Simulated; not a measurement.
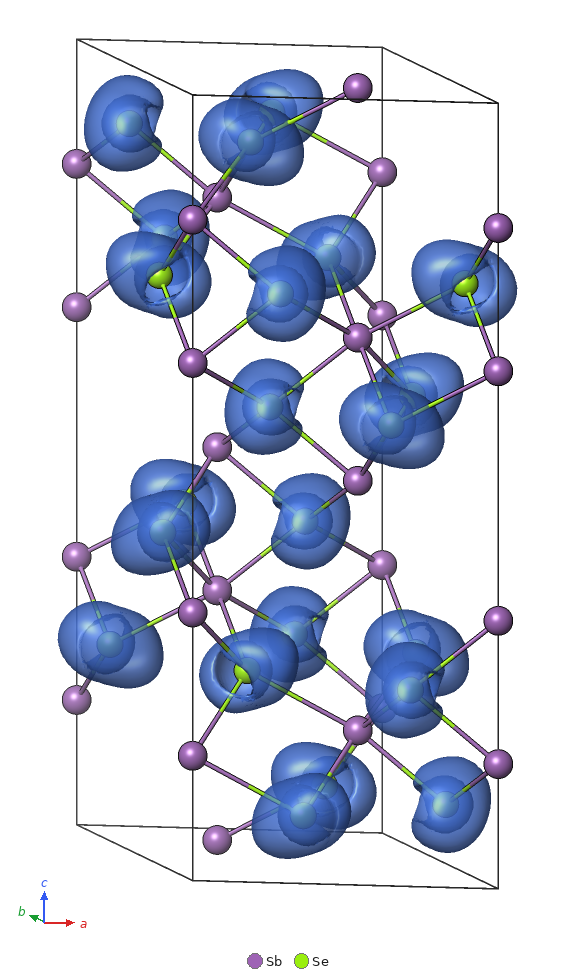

*Sb2Se3. Isosurface of the electron localisation function at 0.75 (blue), seen slightly off an axis. Only the valence region is drawn (cores and ρ < 0.01 e/Å³ removed). Sticks mark near contacts.*

Space group R-3c; a cell that goes back to a database of computed crystals (as listed there, or changed since), not necessarily the ambient phase; a generated structure, not necessarily the stable one.

Method: DFT PBE, scalar-relativistic, plane waves, PAW.

Core electrons are frozen (PAW), and the valence fields are smoothed inside the atomic spheres.

Identify the bonds, lone pairs and shells in this picture.

Answer. The surface consists of 18 regions wrapped around Se (the valence shell of each), counted in one cell of 30 atoms. Regions shared between cells count once. Along the contacts the grid gives the following. Sb–Se (2.78 Å): the ELF is about 0.55 at the midpoint. Sb–Se (3.05 Å): the ELF is about 0.40 at the midpoint.

Does the calculation make it a metal, or give it a gap?

Answer. It is gapped, with a Kohn–Sham gap of 0.28 eV at the computed k-points, an upper bound to the gap of this method.

Cost: the PBE cell relaxation behind this (10 atoms in its input) took 3.8 min of wall time on one thread of Intel Xeon 6975P-C (Granite Rapids), with a peak memory of 1 GiB. Launch command: `dft run input.yaml --threads 1 --pin off --max-ram 2560MiB --backend cpu --events-out ev --progress --plain --runs-dir out`. The host was shared with other jobs. The program was a development build.
